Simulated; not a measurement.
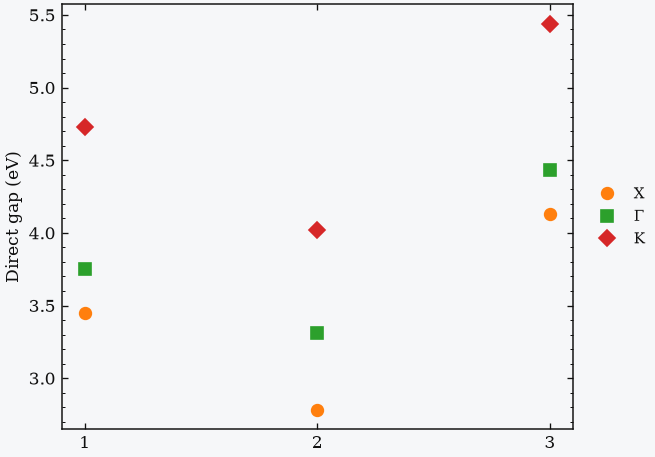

Direct gap at each named k point, by several methods on one cell of rocksalt ZnS, space group Fm-3m (No. 225), 2 atoms in the primitive cell, relaxed with r2SCAN; cubic a = 5.062 Å. All runs are without spin-orbit coupling and carry no moments. The smallest gap is indirect or lies off these points.

Q: Which column is which method? They are r2SCAN, HSE06 and PBE0.

A: 1 is HSE06; 2 is r2SCAN; 3 is PBE0.

| method | program | X (eV) | Γ (eV) | K (eV) |
| --- | --- | --- | --- | --- |
| r2SCAN | unnamed code | 2.78 | 3.31 | 4.02 |
| HSE06 | unnamed code | 3.45 | 3.75 | 4.73 |
| PBE0 | unnamed code | 4.13 | 4.43 | 5.44 |

Q: Does PBE0 open these direct gaps by one amount over r2SCAN?

A: The shifts are +1.35 eV at X, +1.12 eV at Γ and +1.42 eV at K, and at points that aren't plotted +1.16 eV (L) and +1.69 eV (W): over the named points that both runs hold, a spread of 0.57 eV on a mean of 1.35 eV, so one shift doesn't describe them.

Settings. r2SCAN: built-in PAW set, 8×8×8 k mesh, 500 eV cutoff, Fermi-Dirac smearing of 0.02 eV. HSE06: built-in PAW set, 6×6×6 k mesh, 420 eV cutoff, Fermi-Dirac smearing of 0.02 eV. PBE0: built-in PAW set, 6×6×6 k mesh, 420 eV cutoff, fixed occupations.

These are three of the 6 methods that were run on this cell. The PAW data sets were made with another functional. The usual form of ZnS is wurtzite or zincblende. HSE06 and PBE0: the k mesh is thin for exact exchange. LDA, GGA and most meta-GGA functionals understate gaps. Over all k points computed the smallest gap is 0.13 eV in r2SCAN, 0.73 eV in HSE06 and 1.39 eV in PBE0, from the valence top at a point off the named ones to the conduction bottom at X.

Wall-clock times with 2 atoms in the input: r2SCAN single point, 1.9 s; PBE0 single point, 35 s; HSE06 single point, 35 s. They ran on 2 threads (processor not recorded). Launch command: `dft run input.yaml --threads 2 --pin off --max-ram 2211MiB --backend cpu --events-out ev --progress --plain --runs-dir out`. This isn't a like-for-like benchmark. The program was a development build.
